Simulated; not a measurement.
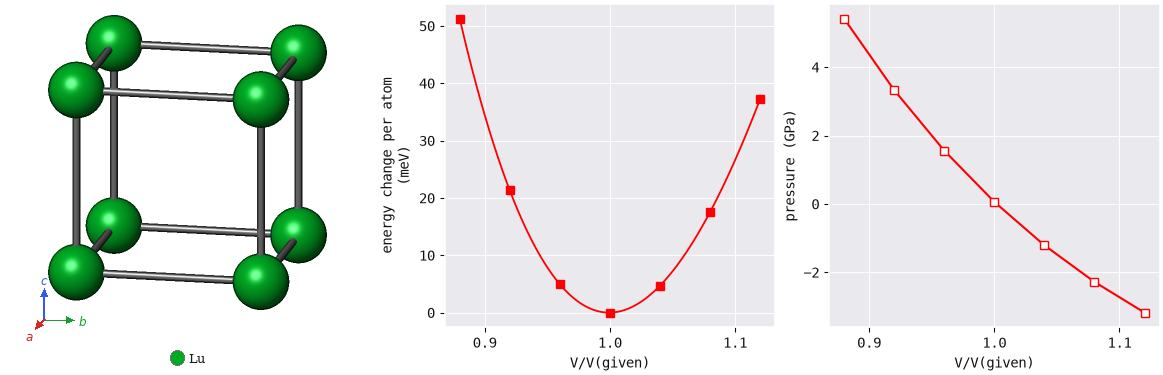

The figure shows the energy change per atom and pressure against V/V(given) for Lu, space group Pm-3m (No. 221). The conventional cell is drawn beside the plot.

Cell as given: a = 3.051 Å, b = 3.051 Å, c = 3.051 Å, α = 90.00°, β = 90.00°, γ = 90.00°; 1 atom.

Calculation: plane-wave DFT, scalar-relativistic PAW made under PBE with cores redone for the functional, no dispersion; the given relaxed cell is scaled uniformly, energy at zero smearing counts from the unscaled cell, pressure at the given Fermi-Dirac smearing is positive in compression. Level: LDA, no spin polarisation.

- wave cutoff: 420 eV
- smearing width: 0.1 eV
- k mesh: 12×12×12

V(given) is 28.40 Å³/atom.

> What equilibrium volume and bulk modulus follow from the curve?

A third-order Birch–Murnaghan fit gives V0 = 28.38 Å³/atom, B0 = 34 GPa and B′ = 3.2.

> How does the pressure vary with V/V(given)?

It falls from 5.42 GPa at V/V(given) 0.88 to −3.18 GPa at 1.12, and changes sign near 1.00.

The computed values:

```json
{"V/V(given)": "0.88", "energy change per atom (meV)": "51.27", "pressure (GPa)": "5.42"}
{"V/V(given)": "0.92", "energy change per atom (meV)": "21.33", "pressure (GPa)": "3.33"}
{"V/V(given)": "0.96", "energy change per atom (meV)": "4.95", "pressure (GPa)": "1.56"}
{"V/V(given)": "1.00", "energy change per atom (meV)": "0.00", "pressure (GPa)": "0.06"}
{"V/V(given)": "1.04", "energy change per atom (meV)": "4.70", "pressure (GPa)": "-1.21"}
{"V/V(given)": "1.08", "energy change per atom (meV)": "17.55", "pressure (GPa)": "-2.28"}
{"V/V(given)": "1.12", "energy change per atom (meV)": "37.23", "pressure (GPa)": "-3.18"}
```

Timing: 7 timed runs behind this needed 1 to 1.8 s of wall time each (median 1.3 s), on 2 threads (processor not recorded). The program was a development build.
